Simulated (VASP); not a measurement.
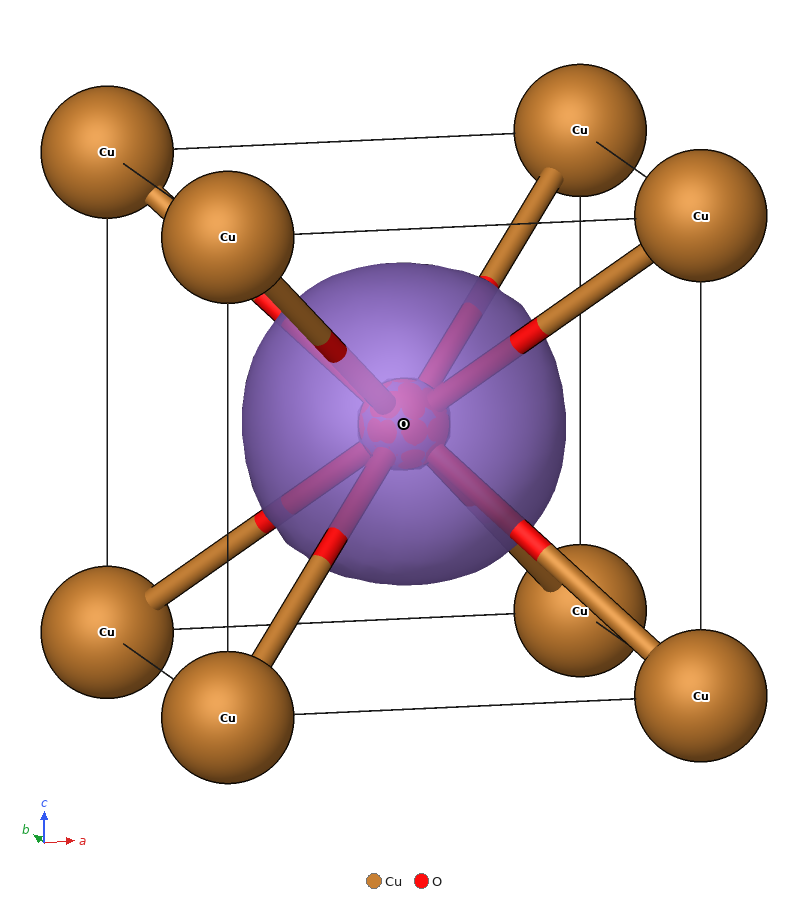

Figure. CuO. Isosurface of the electron localisation function at 0.6 (purple), seen slightly off an axis. Core shells and regions of very low density are left out. Sticks mark near contacts.

Space group Pm-3m; a generated structure, not necessarily the stable one; built by placing these elements on a known structure type; computed pressure about 13 GPa in this cell.

All numbers below come from Kohn-Sham DFT of a periodic cell, r2SCAN, VASP PAW PBE potentials, recommended in VASP.

In a PAW calculation such maps are meaningful between the atoms, not at the nuclei.

### Identify the bonds, lone pairs and shells in this picture.

The ELF exceeds this value in one region wrapped around O (its valence shell), counted in one cell of 2 atoms. Any copies at cell faces, edges or corners count once.

Values along some short contacts:
Cu–O (2.21 Å): the ELF peaks at about 0.80 in the valence shell of O, 0.6 Å from its nucleus, and is about 0.15 at the midpoint: no shared electron pair shows on this line.

Run time: the r2SCAN single point behind this (2 atoms in its input) took 42 s of wall time on one MPI rank of Intel Xeon Platinum 8259CL (Skylake/Cascade Lake). Launch command: `mpirun -np 1 vasp_std > vasp.out`. The host was shared with other jobs.
